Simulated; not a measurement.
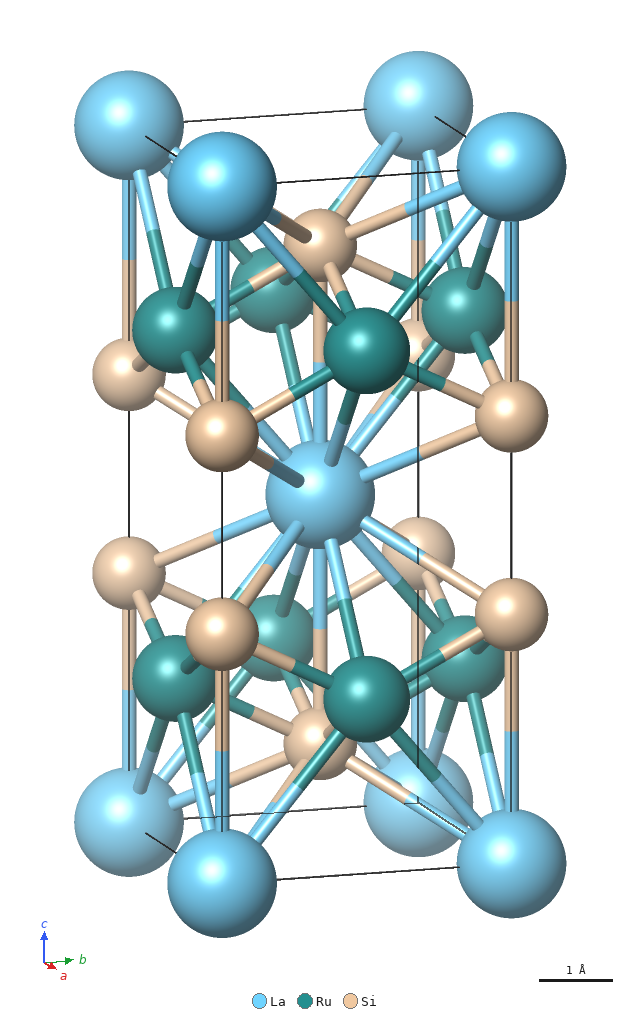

Shown here is a ball-and-stick view of the crystal, taken slightly off an axis. The wireframe shows the conventional unit cell.

Lattice: a = 4.21 Å, b = 4.21 Å, c = 9.86 Å, α = 90.00°, β = 90.00°, γ = 90.00°.

Q: What is the chemical formula?

A: LaSi$_{2}$Ru$_{2}$. The cell holds 2 La, 4 Si, 4 Ru, counting shared atoms by their share.

Q: What are the crystal system and the lattice centring?

A: Body-centred tetragonal.

Q: Identify the space group.

A: I4/mmm (No. 139), with La on 2a, Ru on 4d and Si on 4e.

Q: What is La bonded to?

A: Each La has ten Si and eight Ru (about 3.3 to 3.5 Å to Si, 3.2 Å to Ru). Some metal-metal contacts may not be counted.

Q: Is the bonded network molecular, chain-like, layered or three-dimensional?

A: The bonds build a three-dimensional framework.

The structure was taken from a structure type known for this compound. Earlier steps of the study may have refined or changed the cell and positions. It was set up as input for a calculation with the program.

Cost: the HSE06 single point behind this (5 atoms in its input) was stopped at its time limit after 6.1 min of wall time on 4 threads of Arm Neoverse V1, with a peak memory of 6 GiB. The host was shared with other jobs. The program was a development build.
